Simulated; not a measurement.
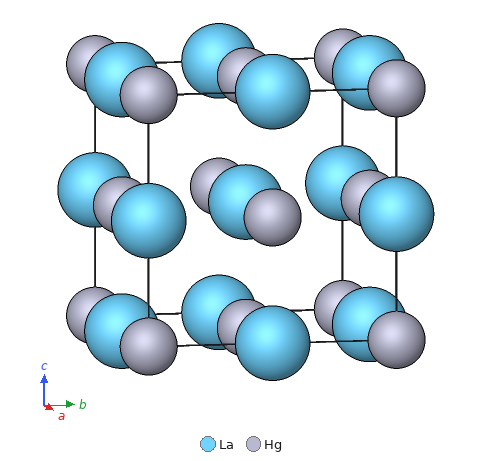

Spheres-only representation of a periodic structure, projected slightly off an axis. The edges of the conventional unit cell are marked. Cell: a = 6.51 Å, b = 6.51 Å, c = 6.51 Å, α = 90.00°, β = 90.00°, γ = 90.00°.

It goes back to a structure type filled with these elements by a generator (whether the compound takes this form wasn't checked). Earlier steps of the study may have refined or changed the cell and positions. A calculation with the program used it as input.

**Give a description of the structure.**

The formula is LaHg. It is face-centred cubic, space group Fm-3m (No. 225). The prototype is rock salt (NaCl type). It has 8 atoms to the cell (4 La, 4 Hg). La is linked to six Hg in an octahedral arrangement at about 3.3 Å. The neighbours of Hg are six La in an octahedral arrangement at about 3.3 Å.

Calculation details: DFT PBE, scalar-relativistic, plane waves, PAW; plane waves to 420 eV, k-points about 0.12 Å⁻¹ apart, Gaussian smearing of 0.1 eV, no spin polarisation.

**Is it conducting or gapped at this level?**

A metal: bands cross the Fermi level.

**Predict the Bader charges.**

La +1.38 e; Hg -1.38 e.

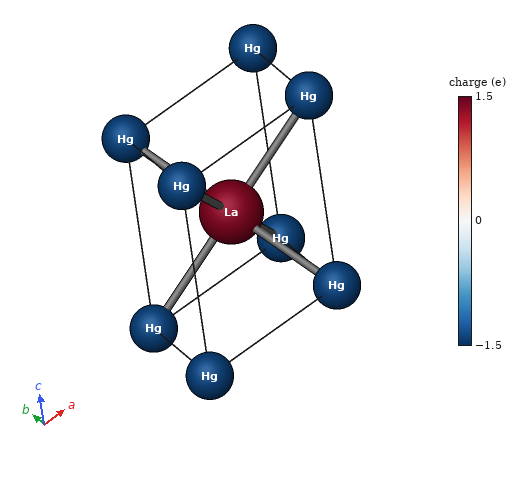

The atoms coloured by those charges. The run's cell of 2 atoms is drawn, so axes and origin can differ from the first picture.

**Is this an equilibrium geometry for the method given?**

Yes. All forces vanish to within 0.01 eV/Å. The pressure is 0.0 GPa, close to zero.

Run time: the PBE single point behind this (2 atoms in its input) took 20 s (wall time) on one thread of Intel Xeon Platinum 8488C (Sapphire Rapids), with a peak memory of 0.6 GiB. Command: `dft run input.yaml --threads 1 --pin off --max-ram 2048MiB --backend cpu --events-out ev --progress --plain --runs-dir out`. The host was shared, so the time is rough. The program was a development build.
